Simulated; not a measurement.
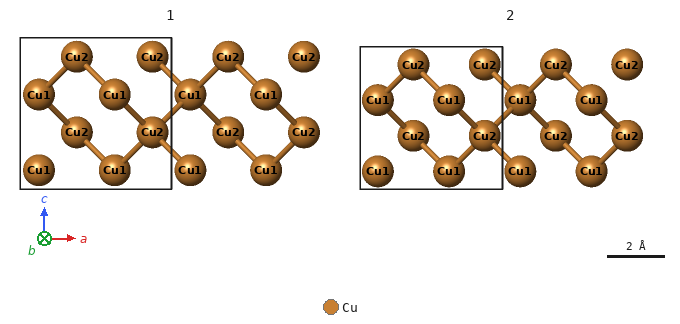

Two geometries of solid Cu (a generated structure, set up in Fd-3m), drawn at one scale. One is the start of a relaxation, the other its converged end. The picture is a ball-and-stick view of the conventional cell (4 times the calculation's cell), repeated 2 × 1 × 1 with one cell outlined, seen along the b axis. Lengths and directions refer to the drawn axes.

All numbers below come from DFT, PBE, plane waves (420 eV) with PAW, scalar-relativistic. Settings: plane-wave cutoff 420 eV; k-point mesh 11 × 11 × 11; occupations fermi dirac; smearing width 0.1 eV; no spin polarisation; cell and atoms relaxed; force threshold 0.01 eV/Å; at most 60 steps.

> Which one is relaxed?

Structure 1 is the relaxed one. Phase: diamond. No atom moves by more than 0.005 Å relative to the cell. The volume changes by +20.1 %, with a = b = c 5.034 → 5.350 Å (+6.3 %). Among the contacts that change: Cu1–Cu2 2.180 → 2.317 Å. The space group stays Fd-3m (No. 227). The energy falls by 0.266 eV per cell of the calculation in 5 accepted moves (7 points after the start). All forces vanish by symmetry, so only the cell relaxes. Pressure: 15.93 GPa at the start and 0.03 GPa at the end. The SCF was repeated twice at an unchanged geometry on a basis and grid sized afresh for the cell, which shifted the energy by 4.9 meV per cell of the calculation at most.

Run time: the PBE relaxation behind this (2 atoms in its input) took 23 s (wall time) on one thread (processor not recorded). The program was a development build.
